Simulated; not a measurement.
System: Mg$_{3}$BiSb.

```
Mg Sb Bi
1.0
     5.33615    0.00000    0.00000
     0.00000    5.33615    0.00000
     0.00000    0.00000    5.33615
Mg Sb Bi
3 1 1
Direct
  0.00000 0.50000 0.50000
  0.50000 0.00000 0.50000
  0.50000 0.50000 0.00000
  0.50000 0.50000 0.50000
  0.00000 0.00000 0.00000
```

Space group Pm-3m; started from the cubic perovskite_221 prototype, which need not be the ambient phase.

Theory: DFT PBE, scalar-relativistic, plane waves, PAW.

Question: Predict the valence pseudo-density and electron localisation function between the atoms.

Answer: Mg–Sb (2.67 Å): the density is about 0.32 e/Å³ at the midpoint; the ELF peaks at about 0.75 in the valence shell of Sb, 1.4 Å from its nucleus, and is about 0.75 at the midpoint.
Mg–Bi (3.77 Å): ρ at the midpoint is about 0.08 e/Å³, with its minimum of 0.06 e/Å³ about 1.4 Å from Mg; the ELF peaks at about 0.50 in the valence shell of Bi, 1.5 Å from its nucleus, and is about 0.45 at the midpoint.

Question: Metal or insulator at this level of theory?

Answer: It has no gap at the Fermi level at this level of theory.

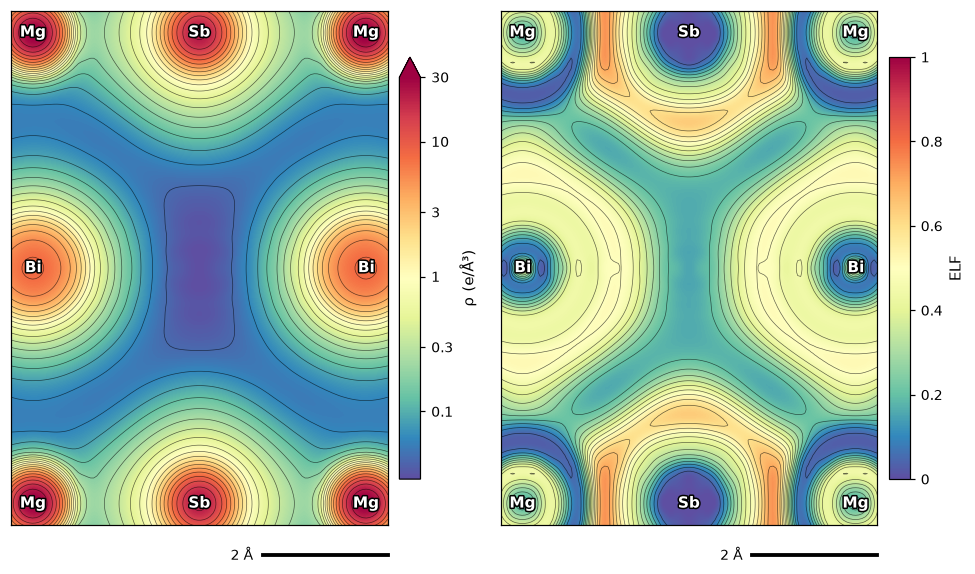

Computed valence pseudo-density and electron localisation function on the (101) plane of the conventional cell, in this order. 

In a PAW calculation such maps are meaningful between the atoms, not at the nuclei.

Timing: the PBE cell relaxation behind this (5 atoms in its input) needed 21 s (wall time) on one thread of Arm Neoverse V2, with a peak memory of 0.47 GiB. Command: `dft run input.yaml --threads 1 --pin off --max-ram 2560MiB --backend cpu --events-out ev --progress --plain --runs-dir out`. The host was shared, and the program was a development build.
